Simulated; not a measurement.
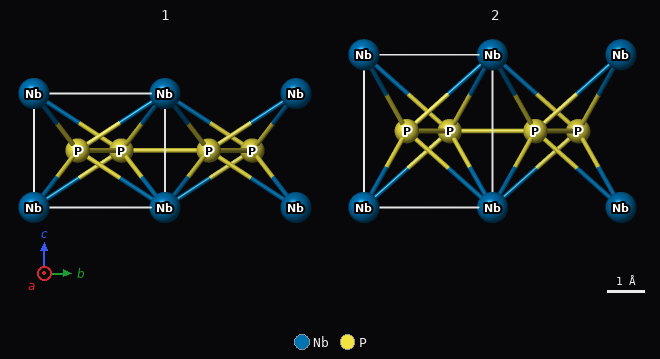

Two geometries of solid NbP2 (a generated structure, set up in P6/mmm) (coarse preliminary run), drawn at one scale. One is the start of a relaxation, the other its converged end. A ball-and-stick model of the cell of the calculation, repeated 1 × 2 × 1 with one cell outlined, seen along the a axis.

The calculation used DFT PBE, scalar-relativistic, plane waves, PAW. Settings: plane-wave cutoff 420 eV; k-point mesh 6 × 6 × 4; occupations gaussian; smearing width 0.1 eV; no spin polarisation; cell and atoms relaxed; force threshold 0.04 eV/Å; at most 70 steps.

Which one is relaxed?

Structure 1 is the relaxed one. After 7 accepted moves (8 points after the start) the energy has fallen by 2.033 eV per cell of the calculation. All forces vanish by symmetry, so only the cell relaxes. The pressure goes from −15.46 to 0.13 GPa. At 1 point the geometry stayed and the basis and grid were re-selected for the new cell (energy shift of 0.5 meV per cell of the calculation at most each time). The atoms keep their places relative to the cell (all moves are under 0.005 Å). Cell: a = b 4.018 → 4.096 Å (+1.9 %), c 4.135 → 3.085 Å (−25.4 %). Volume −22.5 %. Some distances before and after: Nb–Nb 4.135 → 3.085 Å, Nb–P 3.108 → 2.823 Å, P–P 2.320 → 2.365 Å. The space group stays P6/mmm (No. 191). The run took 13 s on 1 thread of AMD EPYC 7R43 64-Core Processor (Zen 3) (shared host), peak memory 0.38 GiB.

Limits of the set-up: the k-point mesh is coarse for a cell with partly filled bands.
